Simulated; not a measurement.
## Two runs on SiO₂

System: SiO₂ (R-3m, 3 atoms in the cell).
Method of run 1: DFT, revPBE, dispersion d3bj, plane waves, PAW, no spin polarisation.

The structure was made by a generator, so it may or may not be a known phase. Text and figures count atoms from 1; the logs count them from 0 in places.

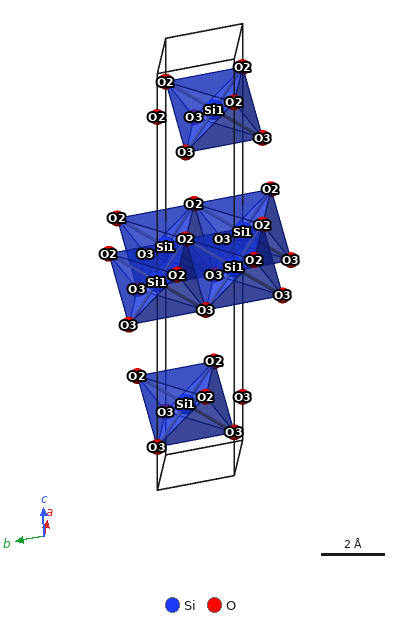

The starting structure (polyhedral view of the cell 3 times as large as that of the calculation, set on its symmetry axes, seen at an oblique angle; polyhedra are completed across the faces of the cell; atoms are numbered from 1 in the order of the input).

## The input, run 1
```yaml
crystal:
  lattice:
    - [1.3428356052, 0.7752864982, 4.8773013336]
    - [-1.3428356052, 0.7752864982, 4.8773013336]
    - [0.0, -1.5505729963, 4.8773013336]
  atoms:
    - { symbol: Si, position: [0.5, 0.5, 0.5] }
    - { symbol: O, position: [0.8959425424, 0.8959425424, 0.8959425424] }
    - { symbol: O, position: [0.1040574576, 0.1040574576, 0.1040574576] }
basis:
  ecutwfc: 420
kpoints:
  mp_grid: { grid: [12, 12, 12] }
hamiltonian:
  xc: revpbe
  dispersion: d3bj
scf:
  occupations: { method: gaussian, width: 0.02 }
  mixing: { algorithm: msr1, beta: 0.1 }
output:
  forces: true
  eigenvalues: true
  stress: true
relax:
  adjacent_minimum: "off"
  f_tol: 0.001
  max_steps: 80
  cell: { stress_tol: 0.05 }
  max_displacement: 0.5
```

Command:
```bash
dft run input.yaml --threads 1 --pin off --max-ram 2560MiB --backend cpu --events-out ev --progress --plain --runs-dir out
```

Hardware: 1 thread of AMD EPYC (Zen 5), 192 GiB of memory available, shared host.

## Output, shortened to warnings, some set-up lines, iterations and results (run 1)
```
Basis set: ecut = 420 eV, 611 PW (Γ), FFT grids on a1−a3, a2−a3, a3, exchange–correlation on 36×36×72 points (8 copies of the dense FFT grid, shifted against one another)
Symmetry: 12 space group operations
k-points: 189 of 1728
Initial density: superposition of atomic densities (neutral atoms: chi_scale 0, normalization atom), corrected by the library's trained network
[...]
SCF iter   1: F=—  HF=-1778.845218 eV  |F-HF|=—  |Δ(HF+E_count)|=         —  Δρ=3.04e-3  dr2=2.61e-3  ethr=1.77e-3  ⟨swp⟩=6.9  Hψ=17227  notcnv=0
SCF iter   2: F=—  HF=-1778.845329 eV  |F-HF|=—  |Δ(HF+E_count)|=   1.11e-4  Δρ=2.49e-3  dr2=1.18e-3  ethr=1.63e-5  ⟨swp⟩=2.0  Hψ=5187  notcnv=0
SCF iter   3: F=—  HF=-1778.845566 eV  |F-HF|=—  |Δ(HF+E_count)|=   2.37e-4  Δρ=1.49e-3  dr2=3.03e-4  ethr=7.37e-6  ⟨swp⟩=3.0  Hψ=4099  notcnv=0
SCF iter   4: F=—  HF=-1778.845866 eV  |F-HF|=—  |Δ(HF+E_count)|=   3.00e-4  Δρ=3.84e-4  dr2=2.60e-5  ethr=1.89e-6  ⟨swp⟩=2.0  Hψ=4153  notcnv=0
SCF iter   5: F=—  HF=-1778.845889 eV  |F-HF|=—  |Δ(HF+E_count)|=   2.31e-5  Δρ=1.61e-4  dr2=1.29e-5  ethr=1.62e-7  ⟨swp⟩=2.0  Hψ=4013  notcnv=0
[... 45 lines ...]
SCF iter   7: F=—  HF=-1778.848051 eV  |F-HF|=—  |Δ(HF+E_count)|=  5.10e-10  Δρ=9.32e-7  dr2=1.04e-10  ethr=1.00e-12  ⟨swp⟩=2.0  Hψ=2589  notcnv=0
SCF iter   8: F=—  HF=-1778.848051 eV  |F-HF|=—  |Δ(HF+E_count)|=  4.84e-10  Δρ=7.04e-7  dr2=5.95e-11  ethr=1.00e-12  ⟨swp⟩=2.1  Hψ=2701  notcnv=0
SCF iter   9: F=-1778.848051 eV  HF=-1778.848051 eV  |F-HF|=6.87e-11  |Δ(HF+E_count)|=  5.44e-10  Δρ=2.50e-7  dr2=7.71e-12  ethr=1.00e-12  ⟨swp⟩=5.0  Hψ=12020  notcnv=0
SCF 7 converged in 9 iterations: F = -1778.848051 eV  dr2 = 7.71e-12
relax step   7: F+E_penalty+E_count = -1778.84805056 eV  Δ(F+E_penalty+E_count) = +2.655e-4 eV  max|allowed force component| = 7.466e-4 eV/Å  Δτ_max = 0.0000 Å  P = -0.017 …
basis re-selected at this cell: Δ(F+E_penalty+E_count) = +2.655e-4 eV, ΔP = -0.012 GPa vs the last step (what re-selecting the basis moved, of the pressure what is left beyond the Pulay correction that the steps carried, after the strain that the cell walked since its last selection, with what the …
SCF converged after 9 iterations
Free energy (F): -1778.848051 eV
Harris-Foulkes:  -1778.848051 eV  (|F-HF|=6.87e-11)
Internal energy: -1778.848051 eV  (E = F + TS)
E sigma→0 (E₀):  -1778.848051 eV
Fermi energy:    8.699104 eV
--- Per-component energies (eV) ---
  E_band       = -27.771331
  E_kinetic    = 405.602555
  E_local      = -926.614429  (includes V_loc(G=0)·N_el)
  E_nonlocal   = 116.226344
  E_hartree    = 345.575270
  E_xc         = -206.745594
  E_vxc        = -240.095588  (∫ρ·V_xc dr)
  E_paw        = -833.901370  (= ΣΔE_a)
  E_vpaw       = -74.045719  (= ΣTr[D̂ρ^β])
  E_aug_tail   = 0.005013  (compensation charges beyond the density's cutoff)
  E_ewald      = -677.875702
  E_disp       = -1.070224  (pairwise vdW)
  E_core_change = -0.049913  (= ΣΔE_core)
  E_smearing   = -0.000000  (= −TS)
  E_closure    = -0.000000  (closes the sum)
  Σ components = -1778.848051   (vs F -1778.848051, Δ=0.00e0)
--- Forces (eV/Å), atoms counted from 1 ---
  atom   1  Si     0.00000000     0.00000000    -0.00000000
  atom   2  O      0.00000000     0.00000000     0.00074662
  atom   3  O     -0.00000000    -0.00000000    -0.00074662
  max |Σ_I F_I| component: 3.30e-31 eV/Å
--- Stress (GPa, compression-positive) ---
       -0.012989       0.000000       0.000000
        0.000000      -0.012989      -0.000000
        0.000000      -0.000000      -0.023548
  P = ⅓ Tr σ = -0.0165 GPa (-0.165 kbar)
--- Relaxed structure (5 steps of the walk, 5 accepted, 2 SCFs on fresh bases) ---
  F+E_penalty+E_count = -1778.84805056 eV   max|allowed force component| = 7.466e-4 eV/Å   (the final SCF, on the basis selected at the relaxed cell)
  cell:  # Å, volume = 29.9849 Å³
    - [1.3417453221531328, 0.7746570229454627, 4.808083998904173]
    - [-1.3417453221531328, 0.7746570229454627, 4.808083998904173]
    - [-4.749382983621555e-33, -1.5493140458416348, 4.808083998912115]
  atoms:
    - { symbol: Si, position: [0.49999999999999994, 0.49999999999999994, 0.5000000000000001] }
[...]
```

For run 2 the input was changed thus:
```diff
-  xc: revpbe
+  xc: pbe
-  mixing: { algorithm: msr1, beta: 0.1 }
+  write_density: true
+  write_potential: true
+  elf: true
+  volumetric_format: npy
-  f_tol: 0.001
+  f_tol: 0.01
-  max_displacement: 0.5
```

How does run 2 compare with run 1?

The total energies belong to different methods, so their difference says nothing on which is more stable or more accurate. The gap on the mesh goes from 6.28 to 6.20 eV. The volume per atom goes from 9.99 to 10.20 Å³. The functional changes from revPBE to PBE. The SCF takes 27 iterations over all geometry steps against 41.

## Output, shortened to warnings, some set-up lines, iterations and results (run 2)
```
Basis set: ecut = 420 eV, 611 PW (Γ), FFT grids on a1−a2, a2, −a2+a3, exchange–correlation on 36×72×36 points (8 copies of the dense FFT grid, shifted against one another)
Symmetry: 12 space group operations
k-points: 189 of 1728
Initial density: superposition of atomic densities (neutral atoms: chi_scale 0, normalization atom), corrected by the library's trained network
[...]
SCF iter   1: F=—  HF=-1773.645350 eV  |F-HF|=—  |Δ(HF+E_count)|=         —  Δρ=2.52e-3  dr2=2.86e-3  ethr=1.77e-3  ⟨swp⟩=6.8  Hψ=17018  notcnv=0
SCF iter   2: F=—  HF=-1773.645297 eV  |F-HF|=—  |Δ(HF+E_count)|=   5.27e-5  Δρ=1.10e-3  dr2=1.75e-4  ethr=1.79e-5  ⟨swp⟩=2.3  Hψ=5888  notcnv=0
SCF iter   3: F=—  HF=-1773.645436 eV  |F-HF|=—  |Δ(HF+E_count)|=   1.38e-4  Δρ=5.89e-4  dr2=3.27e-5  ethr=1.09e-6  ⟨swp⟩=2.0  Hψ=3692  notcnv=0
SCF iter   4: F=—  HF=-1773.645502 eV  |F-HF|=—  |Δ(HF+E_count)|=   6.66e-5  Δρ=3.17e-4  dr2=2.02e-5  ethr=2.04e-7  ⟨swp⟩=2.5  Hψ=3993  notcnv=0
SCF iter   5: F=—  HF=-1773.645508 eV  |F-HF|=—  |Δ(HF+E_count)|=   5.97e-6  Δρ=6.33e-5  dr2=6.52e-7  ethr=1.26e-7  ⟨swp⟩=2.0  Hψ=3277  notcnv=0
[... 29 lines ...]
SCF iter   3: F=—  HF=-1773.645631 eV  |F-HF|=—  |Δ(HF+E_count)|=   5.80e-9  Δρ=3.54e-6  dr2=5.33e-10  ethr=1.99e-11  ⟨swp⟩=2.6  Hψ=3381  notcnv=0
SCF iter   4: F=—  HF=-1773.645631 eV  |F-HF|=—  |Δ(HF+E_count)|=   2.00e-9  Δρ=7.60e-7  dr2=1.22e-10  ethr=3.33e-12  ⟨swp⟩=2.0  Hψ=3777  notcnv=0
SCF iter   5: F=-1773.645631 eV  HF=-1773.645631 eV  |F-HF|=5.91e-12  |Δ(HF+E_count)|=  4.77e-12  Δρ=1.42e-7  dr2=2.47e-12  ethr=1.00e-12  ⟨swp⟩=7.6  Hψ=12672  notcnv=0
SCF 6 converged in 5 iterations: F = -1773.645631 eV  dr2 = 2.47e-12
relax step   6: F+E_penalty+E_count = -1773.64563146 eV  Δ(F+E_penalty+E_count) = -1.994e-4 eV  max|allowed force component| = 5.701e-4 eV/Å  Δτ_max = 0.0000 Å  P = +0.024 …
basis re-selected at this cell: Δ(F+E_penalty+E_count) = -1.994e-4 eV, ΔP = +0.006 GPa vs the last step (what re-selecting the basis moved, of the pressure what is left beyond the Pulay correction that the steps carried, after the strain that the cell walked since its last selection, with what the …
SCF converged after 5 iterations
Free energy (F): -1773.645631 eV
Harris-Foulkes:  -1773.645631 eV  (|F-HF|=5.91e-12)
Internal energy: -1773.645631 eV  (E = F + TS)
E sigma→0 (E₀):  -1773.645631 eV
Fermi energy:    8.216215 eV
--- Per-component energies (eV) ---
  E_band       = -34.115966
  E_kinetic    = 404.934518
  E_local      = -966.524013  (includes V_loc(G=0)·N_el)
  E_nonlocal   = 117.981127
  E_hartree    = 362.184734
  E_xc         = -205.994561
  E_vxc        = -239.693246  (∫ρ·V_xc dr)
  E_paw        = -829.902334  (= ΣΔE_a)
  E_vpaw       = -75.188876  (= ΣTr[D̂ρ^β])
  E_aug_tail   = 0.005067  (compensation charges beyond the density's cutoff)
  E_ewald      = -655.806177
  E_disp       = -0.523992  (pairwise vdW)
  E_smearing   = -0.000000  (= −TS)
  E_closure    = -0.000000  (closes the sum)
  Σ components = -1773.645631   (vs F -1773.645631, Δ=0.00e0)
--- Forces (eV/Å), atoms counted from 1 ---
  atom   1  Si    -0.00000000     0.00000000    -0.00000000
  atom   2  O      0.00000000     0.00000000     0.00057011
  atom   3  O      0.00000000    -0.00000000    -0.00057011
  max |Σ_I F_I| component: 8.22e-33 eV/Å
--- Stress (GPa, compression-positive) ---
        0.021420       0.000000      -0.000000
        0.000000       0.021420       0.000000
       -0.000000       0.000000       0.029442
  P = ⅓ Tr σ = 0.0241 GPa (0.241 kbar)
--- Relaxed structure (4 steps of the walk, 4 accepted, 2 SCFs on fresh bases) ---
  F+E_penalty+E_count = -1773.64563146 eV   max|allowed force component| = 5.701e-4 eV/Å   (the final SCF, on the basis selected at the relaxed cell)
  cell:  # Å, volume = 30.6050 Å³
    - [1.3427558014856762, 0.7752404234604316, 4.900126121101573]
    - [-1.3427558014856762, 0.7752404234604316, 4.900126121101573]
    - [1.9645329339681234e-34, -1.5504808468706293, 4.900126121109521]
  atoms:
    - { symbol: Si, position: [0.5, 0.5, 0.5] }
    - { symbol: O, position: [0.8956813712228477, 0.8956813712228477, 0.8956813712228479] }
[...]
```

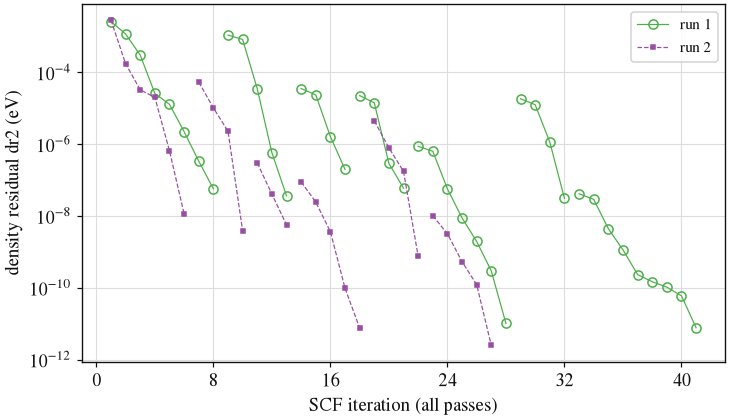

Convergence of the two runs: density residual dr2 against the SCF iteration. A break in a curve parts two SCF passes. Run 1 takes 41 iterations in all, and run 2 takes 27.

## The two runs side by side

| quantity | run 1 | run 2 |
| --- | --- | --- |
| outcome | converged | converged |
| free energy per atom (eV) | −592.9494 | −591.2152 |
| gap on the mesh (eV) | 6.28 | 6.20 |
| pressure (GPa) | −0.02 | 0.02 |
| volume per atom (Å³) | 9.99 | 10.20 |
| largest force (eV/Å) | 0.001 | 0.001 |
| SCF iterations | 41 | 27 |
| irreducible k-points | 189 | 189 |
| wall time (shared host) | 16 s | 14 s |
